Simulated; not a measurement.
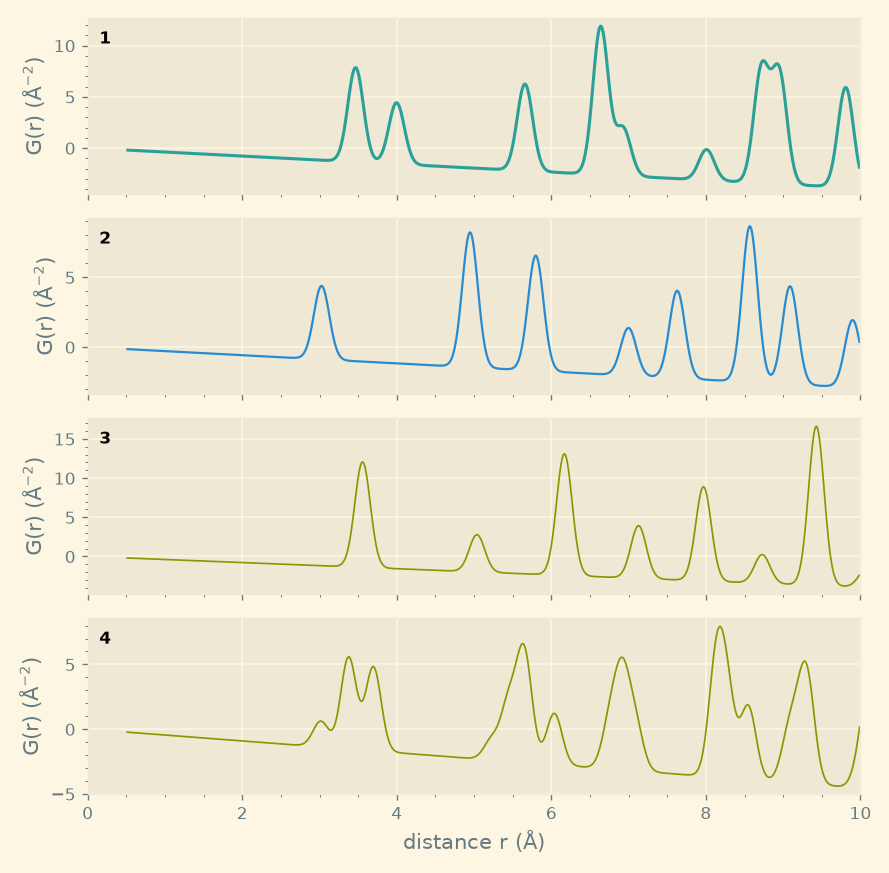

Computed X-ray G(r), with each pair weighted by the product of the atomic numbers (X-ray weights at Q = 0) and a uniform peak width σ = 0.10 Å. There is no Q-range truncation.

Candidate structures:

A. 
```cif
data_structure
_symmetry_space_group_name_H-M 'Fd-3m:1'
_symmetry_Int_Tables_number 227
_cell_length_a 7.0002
_cell_length_b 7.0002
_cell_length_c 7.0002
_cell_angle_alpha 90.000
_cell_angle_beta 90.000
_cell_angle_gamma 90.000
_cell_volume 343.03
loop_
_atom_site_label
_atom_site_type_symbol
_atom_site_symmetry_multiplicity
_atom_site_Wyckoff_symbol
_atom_site_fract_x
_atom_site_fract_y
_atom_site_fract_z
_atom_site_occupancy
Te1 Te 8 b 0.25000 0.25000 0.75000 1
```

B. 
```cif
data_structure
_symmetry_space_group_name_H-M 'Pm-3n'
_symmetry_Int_Tables_number 223
_cell_length_a 6.0441
_cell_length_b 6.0441
_cell_length_c 6.0441
_cell_angle_alpha 90.000
_cell_angle_beta 90.000
_cell_angle_gamma 90.000
_cell_volume 220.80
loop_
_atom_site_label
_atom_site_type_symbol
_atom_site_symmetry_multiplicity
_atom_site_Wyckoff_symbol
_atom_site_fract_x
_atom_site_fract_y
_atom_site_fract_z
_atom_site_occupancy
Te1 Te 2 a 0.00000 0.00000 0.00000 1
Te2 Te 6 c 0.25000 0.00000 0.50000 1
```

C. 
```
Te
1.0
     4.00299    0.00000    0.00000
     0.00000    4.00299    0.00000
     0.00000    0.00000    4.00299
Te
2
Cartesian
  0.0000 0.0000 0.0000
  2.0015 2.0015 2.0015
```

D. 
```
Te
1.0
     5.04076    0.00000    0.00000
     0.00000    5.04076    0.00000
     0.00000    0.00000    5.04076
Te
4
Direct
  0.00000 0.00000 0.00000
  0.00000 0.50000 0.50000
  0.50000 0.00000 0.50000
  0.50000 0.50000 0.00000
```

Origins: A, the input geometry of an electronic-structure calculation (not necessarily at equilibrium); the starting structure was generated, so it need not be a known form of this composition; B, the end point of a relaxation with DFT, PBEsol, plane waves (420 eV) with PAW, scalar-relativistic; the starting structure was generated, so it need not be a known form of this composition; C, coordinates from a relaxation with DFT, BLYP, plane waves (420 eV) with PAW, scalar-relativistic; the starting structure was generated, so it need not be a known form of this composition; D, the input geometry of an electronic-structure calculation (not necessarily at equilibrium); the starting structure was generated, so it need not be a known form of this composition.

Which PDF belongs to which candidate?

curve 1 is C (Te, first clear peaks at 3.47 Å (Te–Te) and 4.00 Å (Te–Te)); curve 2 is A (Te, first clear peaks at 3.03 Å (Te–Te) and 4.95 Å (Te–Te)); curve 3 is D (Te, first clear peaks at 3.56 Å (Te–Te) and 5.04 Å (Te–Te)); curve 4 is B (Te, first clear peaks at 3.02 Å (Te–Te) and 3.38 Å (Te–Te)).

Cost: 4 timed runs behind this needed 0.91 to 12 s of wall time each, on 2 to 4 threads of various AMD EPYC, Arm Neoverse and Intel Xeon processors. Among them: BLYP relaxation, 4.3 s on 2 threads; PBEsol relaxation (8 atoms), 12 s on 4 threads. Launch command of the longest: `dft run input.yaml --threads 4 --pin off --max-ram 8192MiB --backend cpu --events-out ev --progress --plain --runs-dir out`. Each time covers all that its run computed. The hosts were shared with other jobs. The program was a development build.
